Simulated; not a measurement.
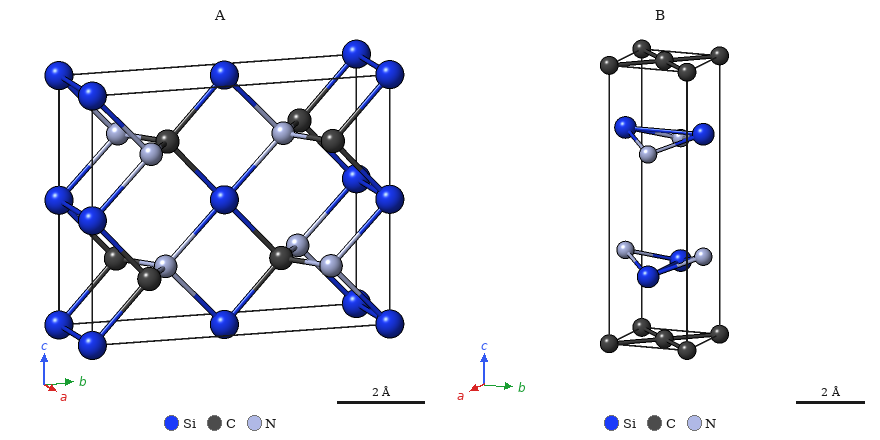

Two structures of SiCN, each relaxed to rest (conventional cells in solid outline, small ones repeated, not to one scale). Method: DFT PBE, scalar-relativistic, plane waves, PAW, without spin polarisation.

> Describe A and B.

A: 12 atoms a cell on a base-centred orthorhombic lattice, Cmcm. B: PbFCl type, P4/nmm.

> Which form lies lower?

A is lower, by 721 meV/atom at this level of theory (energies at zero smearing). Volumes: A 8.6, B 9.0 Å³/atom.

One or both may be structure types tried for this composition rather than known phases.

Time and hardware: of two timed runs behind this (PBE cell relaxation), the shorter took 2 min of wall time and the longer 2.2 min, on one thread of Arm Neoverse V2. Shared hosts; development build.
